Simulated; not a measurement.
# Run report: AlIn₂As₃, band-structure calculation

AlIn₂As₃ (6 atoms in the cell), computed with DFT, PBE, plane waves, PAW, no spin polarisation.

The structure was built on a prototype by a generator; it need not be a known phase. The geometry comes from this level: r2SCAN.

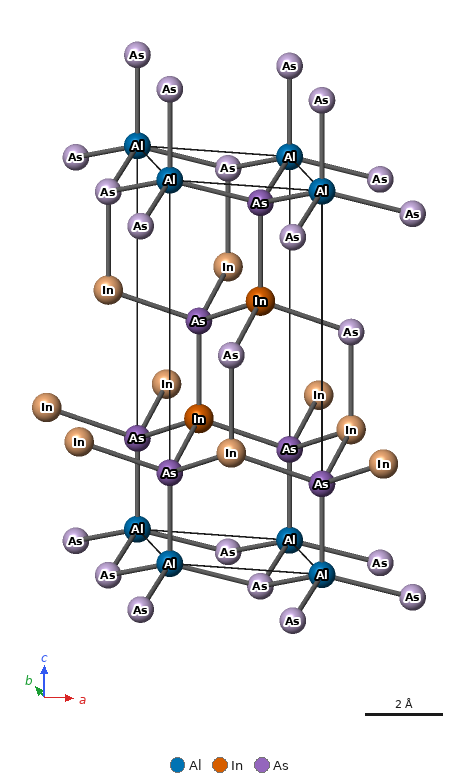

**Figure 1.** The input geometry (ball-and-stick view of the cell of the calculation, seen slightly off an axis; neighbours outside the cell are drawn fainter). Near neighbours in the crystal (not all of them lie inside the picture): Al has 4 As at 2.45 to 2.54 Å; In has 4 As at 2.61 to 2.65 Å; As has 3 Al at 2.54 Å and 1 In at 2.65 Å; As has 4 In at 2.61 to 2.63 Å; As has 1 Al at 2.45 Å and 3 In at 2.61 Å.

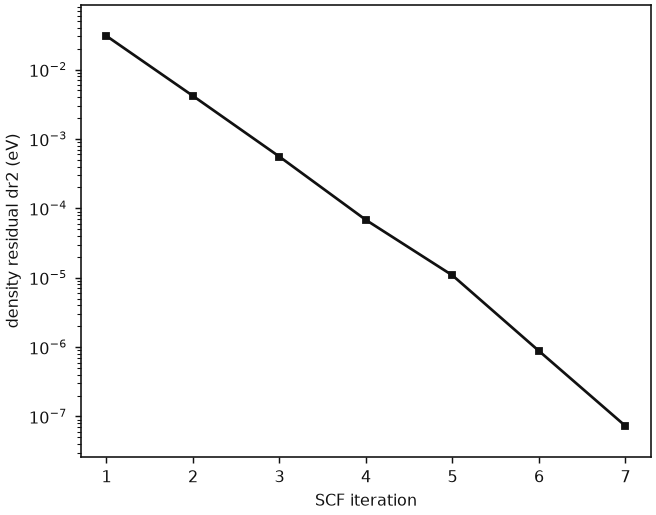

**Figure 2.** Convergence of the self-consistent field: density residual dr2 against the SCF iteration. The residual falls at every step.

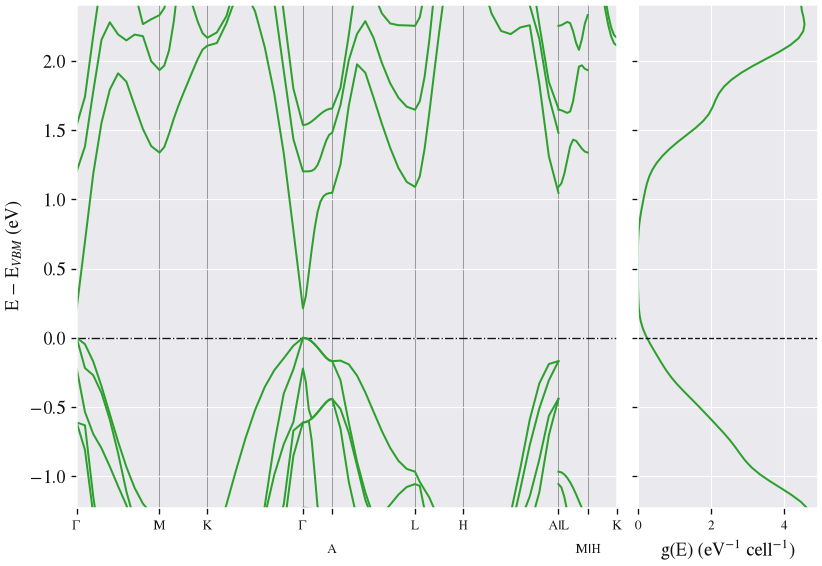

**Figure 3.** Band structure along Γ–M–K–Γ–A–L–H–A|L–M|H–K and density of states (the curve is built from the levels of the k mesh with Gaussians 0.3 eV wide, which also blur the band edges), with energies from the valence-band top. There is a gap of 0.21 eV on this path, direct, at Γ.

The input and output of the run follow.

### Input file
```yaml
crystal:
  lattice:
    - [4.2159777832, 0.0, 0.0]
    - [-2.1079888916, 3.651143862, 0.0]
    - [0.0, 0.0, 10.3365421811]
  atoms:
    - { symbol: Al, position: [0.0, 0.0, -0.0002088551] }
    - { symbol: In, position: [0.6666666667, 0.3333333333, 0.6735463236] }
    - { symbol: In, position: [0.3333333333, 0.6666666667, 0.3278210467] }
    - { symbol: As, position: [0.6666666667, 0.3333333333, 0.9300434312] }
    - { symbol: As, position: [0.3333333333, 0.6666666667, 0.5821892717] }
    - { symbol: As, position: [0.0, 0.0, 0.2366087818] }
kpoints:
  mp_grid: { grid: [12, 12, 4] }
  band_path:
    path:
      - [[0.0, 0.0, 0.0], [0.5, -4.535314671195e-17, -8.291614100819e-18], [0.3333333333333, 0.3333333333333, -5.52774273388e-18], [0.0, 0.0, 0.0], [-6.852958190033e-35, -1.258129087673e-35, 0.5], [0.5, -4.500828605107e-17, 0.5], [0.3333333333333, 0.3333333333333, 0.5], [-6.852958190033e-35, -1.258129087673e-35, 0.5]]
      - [[0.5, -4.500828605107e-17, 0.5], [0.5, -4.535314671195e-17, -8.291614100819e-18]]
      - [[0.3333333333333, 0.3333333333333, 0.5], [0.3333333333333, 0.3333333333333, -5.52774273388e-18]]
    npoints: 10
hamiltonian:
  xc: pbe
scf:
  occupations: { method: fermi_dirac, width: 0.02 }
  n_extra_bands: 5
output:
  forces: true
  stress: true
  eigenvalues: true
```

Launch command:
```bash
dft run input.yaml --threads 2 --pin off --max-ram 29491MiB --backend cpu --events-out ev --progress --plain --runs-dir out
```

### What the program printed
```
scf.n_extra_bands = 5 over 37 filled bands (N_el = 74.0): the run solves 42 bands
Engine: dft, x86_64-unknown-linux-gnu
Pseudopotentials: kind: paw
Pseudopotential: Al, paw, valence charge 3, recommended cutoff 420 eV (normal), Al.paw
Pseudopotential: In, paw, valence charge 13, recommended cutoff 420 eV (normal), In.paw
Pseudopotential: As, paw, valence charge 15, recommended cutoff 420 eV (normal), As.paw
Functional definition: PBE
  parameter kappa = 0.804
  parameter beta = 0.06672455060314922
  exchange = pbe_x(kappa = kappa, mu = beta*pi^2/3)
  correlation = pbe_c(beta = beta)
Crystal: 6 atoms, lattice volume = 159.112 Å³
Basis set: ecut = 420 eV, 3125 PW (Γ), exchange–correlation on 60×60×144 points (8 copies of the dense FFT grid, shifted against one another)
Bands: 42, of which v1, the nominal top of the filled ones, is band 37 counted from 1 (36 counted from 0)
Symmetry: 6 space group operations
Space group: P3m1 (ITA 156), of the structure as read, at distance tolerance 5.4e-5 Å
k-points: 69 of 576 (time reversal used)
Non-local potential: Al, projectors of the file, l = 0: 2, l = 1: 2, l = 2: 1
Non-local potential: In, projectors of the file, l = 0: 2, l = 1: 2, l = 2: 2, l = 3: 2
Non-local potential: As, projectors of the file, l = 0: 2, l = 1: 2, l = 2: 3, l = 3: 1
PAW form: soft (Blöchl's): semilocal exchange-correlation on the pseudo side does not see the compensation charge
PAW one-centre angular grid: Al, 110 points (default); XC on 64 Gauss nodes
PAW one-centre angular grid: In, 590 points (default); XC on 64 Gauss nodes
PAW one-centre angular grid: As, 590 points (default); XC on 64 Gauss nodes
Initial density: superposition of atomic densities (neutral atoms: chi_scale 0, normalization atom), corrected by the library's trained network
Initial wavefunctions: pseudopotential atomic-orbital guess
Functional: x = pbe(κ = 0.804, μ = 0.2195149727645171), c = pbe(β = 0.06672455060314922)
SCF iter   1: F=—  HF=-26303.375493 eV  |F-HF|=—  |Δ(HF+E_count)|=         —  Δρ=2.29e-3  dr2=3.05e-2  ethr=1.77e-3  ⟨swp⟩=7.3  Hψ=11849  notcnv=0
preconditioner: auto → Resta (q_TF=auto, 2.401 Å⁻¹)  ε∞=3.6  [insulator: Δε(μ)=0.220 eV  Ē_g=12.062 eV  σ=0.020 eV  W_gap=0.99  n_scr=36 (ndim 8)  ℏωp=19.5 eV  f_vac=0.069  D(μ)=0.00/eV (n_scr^D=0)  ε∞_Penn≈3.6]
SCF iter   2: F=—  HF=-26303.367232 eV  |F-HF|=—  |Δ(HF+E_count)|=   8.26e-3  Δρ=1.10e-3  dr2=4.17e-3  ethr=4.13e-5  ⟨swp⟩=3.3  Hψ=4536  notcnv=0  defer=68
SCF iter   3: F=—  HF=-26303.366429 eV  |F-HF|=—  |Δ(HF+E_count)|=   8.03e-4  Δρ=3.93e-4  dr2=5.55e-4  ethr=5.63e-6  ⟨swp⟩=2.1  Hψ=3844  notcnv=0  defer=68
SCF iter   4: F=—  HF=-26303.366461 eV  |F-HF|=—  |Δ(HF+E_count)|=   3.20e-5  Δρ=1.53e-4  dr2=6.79e-5  ethr=7.50e-7  ⟨swp⟩=2.0  Hψ=5038  notcnv=0  defer=68
SCF iter   5: F=—  HF=-26303.366479 eV  |F-HF|=—  |Δ(HF+E_count)|=   1.85e-5  Δρ=6.31e-5  dr2=1.08e-5  ethr=9.18e-8  ⟨swp⟩=2.0  Hψ=5050  notcnv=0  defer=68
SCF iter   6: F=—  HF=-26303.366491 eV  |F-HF|=—  |Δ(HF+E_count)|=   1.20e-5  Δρ=2.13e-5  dr2=8.79e-7  ethr=1.46e-8  ⟨swp⟩=2.0  Hψ=5040  notcnv=0  defer=68
SCF iter   7: F=-26303.366493 eV  HF=-26303.366493 eV  |F-HF|=5.65e-8  |Δ(HF+E_count)|=   2.00e-6  Δρ=5.62e-6  dr2=7.29e-8  ethr=1.35e-10  ⟨swp⟩=8.2  Hψ=13661  notcnv=0
SCF 1 converged in 7 iterations: F = -26303.366493 eV  dr2 = 7.29e-8
  greatest PAW one-centre occupation: 0.999 electrons in one spin orbital (limit 2), on the As atom at site 4 (counted from 0), in its partial waves of l = 2
NSCF: frozen V_eff on 93 k-points
SCF converged after 7 iterations
Free energy (F): -26303.366493 eV
Harris-Foulkes:  -26303.366493 eV  (|F-HF|=5.65e-8)
Internal energy: -26303.366487 eV  (E = F + TS)
E sigma→0 (E₀):  -26303.366490 eV
Entropy (-TS):   -0.000007 eV (-0.001 meV/atom)
Fermi energy:    7.402734 eV
--- Per-component energies (eV) ---
  E_band       = -908.783123
  E_kinetic    = 819.183525
  E_local      = -9076.793737  (includes V_loc(G=0)·N_el)
  E_nonlocal   = -1266.701583
  E_hartree    = 4498.825110
  E_xc         = -707.569353
  E_vxc        = -464.925233  (∫ρ·V_xc dr)
  E_paw        = -14284.550786  (= ΣΔE_a)
  E_vpaw       = 82.795054  (= ΣTr[D̂ρ^β])
  E_aug_tail   = 0.000076  (compensation charges beyond the density's cutoff)
  E_ewald      = -6285.759738
  E_smearing   = -0.000007  (= −TS)
  E_closure    = 0.000000  (closes the sum)
  Σ components = -26303.366493   (vs F -26303.366493, Δ=0.00e0)
--- Forces (eV/Å), atoms counted from 1 ---
  atom   1  Al     0.00000000     0.00000000    -0.04975308
  atom   2  In     0.00000000     0.00000000     0.02655932
  atom   3  In     0.00000000     0.00000000     0.01110581
  atom   4  As     0.00000000    -0.00000000     0.05627690
  atom   5  As     0.00000000    -0.00000000    -0.01620467
  atom   6  As     0.00000000    -0.00000000    -0.02803998
  max |Σ_I F_I| component: 5.57e-5 eV/Å
--- Stress (GPa, compression-positive) ---
        1.955618       0.000000       0.000000
        0.000000       1.955618       0.000000
        0.000000       0.000000       2.084401
  P = ⅓ Tr σ = 1.9985 GPa (19.985 kbar)
--- Band table (eV; the first three rows and the last of 69) ---
  k-point 0: bands = ["-27.6909", "-27.6821", "-27.6821", "-27.6722", "-27.6722", "-27.6135", "-27.6078", "-27.6078", "-27.5974", "-27.5974", "-27.5550", "-27.5550", "-27.5389", "-27.5363", "-27.5363", "-7.1226", "-7.0604", "-7.0363", "-7.0363", "-7.0116", "-7.0116", "-6.9220", "-6.9220", "-6.9001", "-6.9001", "-4.5780", "-3.6606", "-3.6099", "2.3980", "2.7070", "6.0603", "6.0603", "6.6762", "6.6762", "7.0660", "7.2882", "7.2882", "7.5008", "8.4903", "8.8252", "11.0424", "11.0424"]
  k-point 1: bands = ["-27.6909", "-27.6821", "-27.6821", "-27.6722", "-27.6722", "-27.6135", "-27.6078", "-27.6078", "-27.5974", "-27.5974", "-27.5550", "-27.5550", "-27.5389", "-27.5363", "-27.5363", "-7.1223", "-7.0609", "-7.0363", "-7.0363", "-7.0115", "-7.0115", "-6.9220", "-6.9220", "-6.9001", "-6.9001", "-4.5100", "-3.9985", "-3.3109", "1.8062", "3.5863", "6.0437", "6.0437", "6.0682", "6.7483", "6.7483", "7.2179", "7.2179", "8.1973", "8.5364", "8.8868", "11.1237", "11.1237"]
  k-point 2: bands = ["-27.6909", "-27.6821", "-27.6821", "-27.6722", "-27.6722", "-27.6135", "-27.6078", "-27.6078", "-27.5974", "-27.5974", "-27.5550", "-27.5550", "-27.5389", "-27.5363", "-27.5363", "-7.1219", "-7.0614", "-7.0363", "-7.0363", "-7.0115", "-7.0115", "-6.9220", "-6.9220", "-6.9001", "-6.9001", "-4.3456", "-4.2696", "-3.1743", "1.5353", "4.5658", "5.0287", "6.0287", "6.0287", "6.8472", "6.8472", "7.1195", "7.1195", "8.3352", "8.7694", "8.9443", "11.2085", "11.2085"]
  k-point 68: bands = ["-27.6905", "-27.6823", "-27.6822", "-27.6719", "-27.6718", "-27.6131", "-27.6079", "-27.6078", "-27.5971", "-27.5970", "-27.5548", "-27.5547", "-27.5386", "-27.5364", "-27.5363", "-7.1893", "-7.1695", "-7.0074", "-6.9905", "-6.9824", "-6.9807", "-6.9296", "-6.9264", "-6.9055", "-6.9022", "-2.9972", "-2.7244", "-2.5892", "1.7275", "1.7510", "1.9373", "3.9342", "4.2042", "4.2830", "5.0739", "5.1564", "5.2287", "10.4230", "10.6385", "10.9911", "11.3493", "11.3771"]
```

### Key numbers

```json
{"quantity": "outcome", "value": "converged"}
{"quantity": "space group (tolerance 0.01 Å)", "value": "P3m1 (156)"}
{"quantity": "electrons treated", "value": "74"}
{"quantity": "free energy", "value": "−26303.3665 eV"}
{"quantity": "Fermi energy", "value": "7.403 eV"}
{"quantity": "band gap", "value": "0.21 eV"}
{"quantity": "pressure", "value": "2.00 GPa"}
{"quantity": "largest force (length of the vector)", "value": "0.056 eV/Å"}
{"quantity": "hardware", "value": "2 threads of AMD EPYC (Zen 3), 1656 GiB of memory available, shared host"}
{"quantity": "wall time", "value": "28 s (CPU time 55 s)"}
{"quantity": "peak memory", "value": "0.75 GiB"}
```
